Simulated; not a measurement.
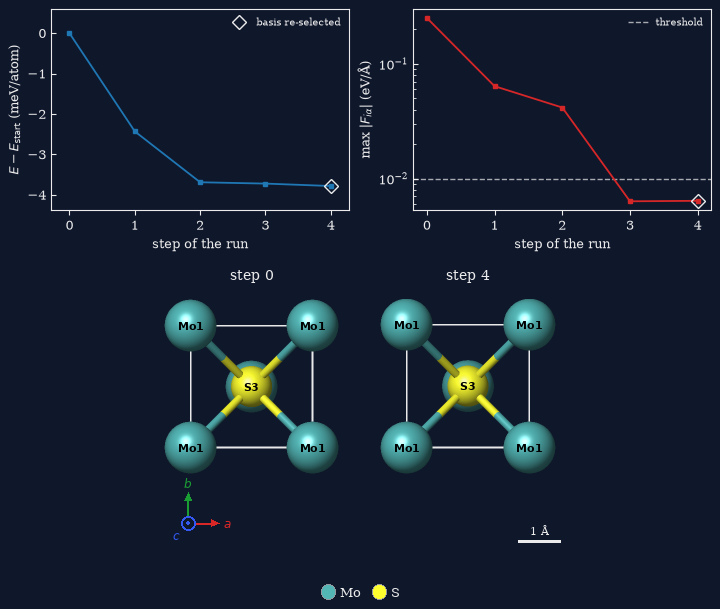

First and last geometry of a relaxation of solid MoS2 (built on the CrSi2-139 type type), with the history of the run. A ball-and-stick model of the conventional cell (2 times the calculation's cell), seen along the c axis. Lengths and directions refer to the drawn axes.

Theory: DFT, r2SCAN+rVV10, plane waves, PAW. Settings: plane-wave cutoff 500 eV; k-point mesh 10 × 10 × 10; occupations fermi dirac; smearing width 0.03 eV; no spin polarisation; cell and atoms relaxed; force threshold 0.01 eV/Å; at most 120 steps.

Q: Read the history and describe the run.

A: It converged. Over 3 accepted moves (4 points after the start) the energy falls by 3.8 meV per atom. Largest force component: 0.25 eV/Å at the start, 0.0064 eV/Å at the end. Pressure: 3.32 GPa at the start and 0.02 GPa at the end. At 1 point the geometry stayed and the basis and grid were re-selected for the new cell (energy shift of 0.1 meV per atom at most each time). The largest moves relative to the cell, 0.010 Å, are those of S atoms. Mo stays in place. Cell: a = b 2.923 → 2.945 Å (+0.8 %), c 11.724 → 11.704 Å (−0.2 %). Volume +1.4 %. Some distances before and after: Mo–Mo 2.923 → 2.945 Å, Mo–S 2.517 → 2.534 Å. The space group stays I4/mmm (No. 139). The run took 40 s on 2 threads of AMD EPYC 7R13 Processor (Zen 3), on a shared host, peak memory 0.86 GiB.
